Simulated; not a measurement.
Structure of Sc:

Space group Im-3m (No. 229). a = 3.681 Å, b = 3.681 Å, c = 3.681 Å, α = 90.00°, β = 90.00°, γ = 90.00°
| atom | site | symmetry | x | y | z |
| --- | --- | --- | --- | --- | --- |
| Sc | 2a | m-3m | 0.0000 | 0.0000 | 0.0000 |

Structure used: the input geometry of an electronic-structure calculation (not necessarily at equilibrium); the starting structure was generated, so it need not be a known form of this composition.

Predict radii and indices of the first 5 visible rings (3 % of the strongest or more) for λ = 0.4959 Å and a flat detector at 270 mm.

Answer.
```json
{"ring": "1", "radius": "52.2 mm", "2θ (°)": "10.93", "d (Å)": "2.60", "hkl": "110"}
{"ring": "2", "radius": "74.8 mm", "2θ (°)": "15.48", "d (Å)": "1.841", "hkl": "200"}
{"ring": "3", "radius": "92.9 mm", "2θ (°)": "18.99", "d (Å)": "1.503", "hkl": "211"}
{"ring": "4", "radius": "108.9 mm", "2θ (°)": "21.97", "d (Å)": "1.301", "hkl": "220"}
{"ring": "5", "radius": "123.6 mm", "2θ (°)": "24.60", "d (Å)": "1.164", "hkl": "310"}
```

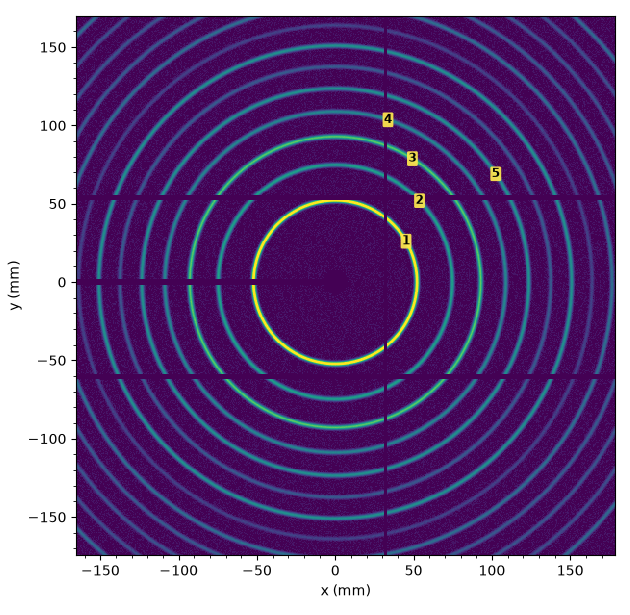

Simulated X-ray powder rings on a flat area detector normal to the beam: λ = 0.4959 Å, sample-to-detector distance 270 mm, axes in mm from the beam centre, for a fine-grained powder without texture. Kinematic intensities with B = 0.3 Å² for all atoms, without absorption; brightness goes as intensity to the power 0.4, clipped at the top, with counting noise. Reflections closer than the ring width show as one ring. The numbers mark the rings of the table.

Cost: the run behind this took 3.6 s on one thread (processor not recorded). The program was a development build.
